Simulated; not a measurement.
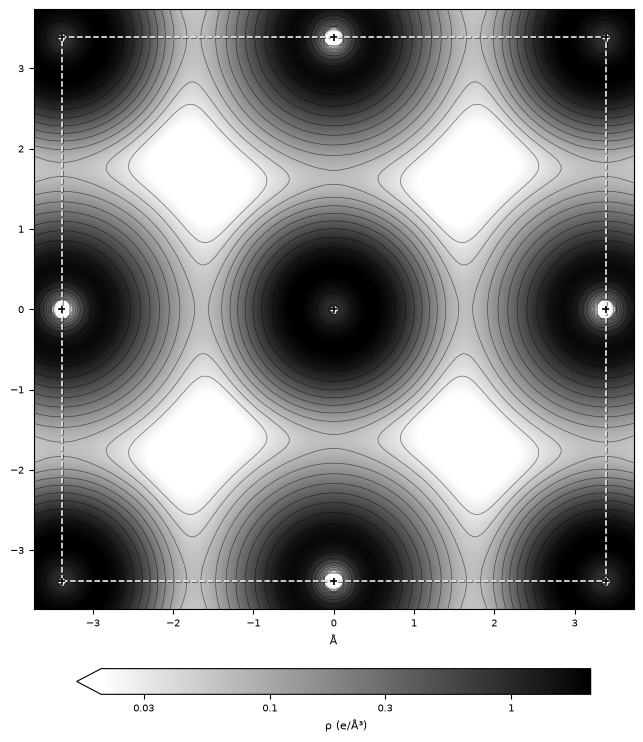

The valence charge density (pseudo) on a plane through atoms (crosses mark nuclei in the plane).

Method: DFT, HSE06, plane waves, PAW.

Candidates:
A. RbCl, a = 6.77 Å, b = 6.77 Å, c = 6.77 Å, α = 90.00°, β = 90.00°, γ = 90.00°. Space group Fm-3m; started from the rocksalt prototype, which need not be the ambient phase; changed on purpose from its base cell (hydrostatic strain +2.4%).
B. LiBr, a = 4.26 Å, b = 4.26 Å, c = 6.53 Å, α = 90.00°, β = 90.00°, γ = 120.00°. Space group P6₃mc; started from the wurtzite prototype, which need not be the ambient phase; changed on purpose from its base cell (epitaxial xy strain +2.5%).
C. KBr, a = 5.58 Å, b = 5.67 Å, c = 3.98 Å, α = 90.00°, β = 90.00°, γ = 90.00°. Space group Cmmm; started from the CsCl prototype, which need not be the ambient phase; changed on purpose from its base cell (shear xy strain +1.6%).

Q: Which candidate gave the map?

A: Candidate A: RbCl on the (001) plane of the conventional cell, which holds Rb and Cl. Rb–Cl (3.39 Å): the density is about 0.07 e/Å³ at the midpoint.

Run times: 3 timed runs behind this (HSE06 single point; inputs of 2 to 4 atoms) needed 50 s to 5.8 min of wall time each, on 2 to 4 threads (processor not recorded). Launch command of the longest: `dft run input.yaml --threads 2 --pin off --max-ram 2211MiB --backend cpu --events-out ev --progress --plain --runs-dir out`. The program was a development build.
